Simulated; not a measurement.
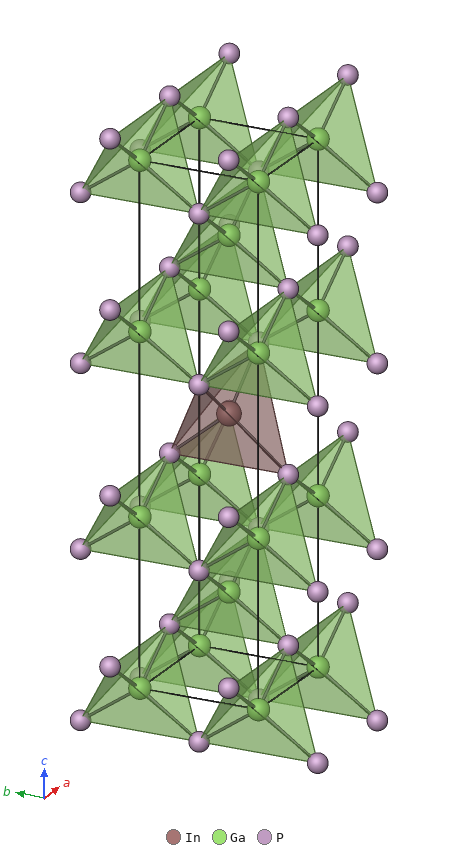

View from a general direction, drawn as a polyhedral model. The conventional unit cell is outlined; an atom on or near a face, edge or corner is repeated at each equivalent position. Some atoms of the next cells are drawn as well.

InGa₅P₆, space group P-4m2 (No. 115), a = 3.94 Å, b = 3.94 Å, c = 16.80 Å, α = 90.00°, β = 90.00°, γ = 90.00°.

Results below were computed with an electronic-structure code, DFT PBE, scalar-relativistic, plane waves, PAW; the settings were E_cut = 420 eV, 8×8×2 k-mesh, Gaussian smearing of 0.02 eV, no spin polarisation.

Is the electronic structure metallic or gapped?

Answer. A semiconductor at this level, with a gap of 1.24 eV, direct.

How far is the cell from zero pressure?

Answer. The computed pressure is 0.0 GPa, close to zero.

Source of the structure: a structure type filled with these elements by a generator (whether the compound takes this form wasn't checked). Earlier steps of the study may have refined or changed the cell and positions. A calculation with the program used it as input.

Timing: the PBE single point behind this (12 atoms in its input) took 8.8 min of wall time on one thread of Intel Xeon at 2.5 GHz (Skylake/Cascade Lake), with a peak memory of 1.4 GiB. The host was shared with other jobs. The program was a development build.
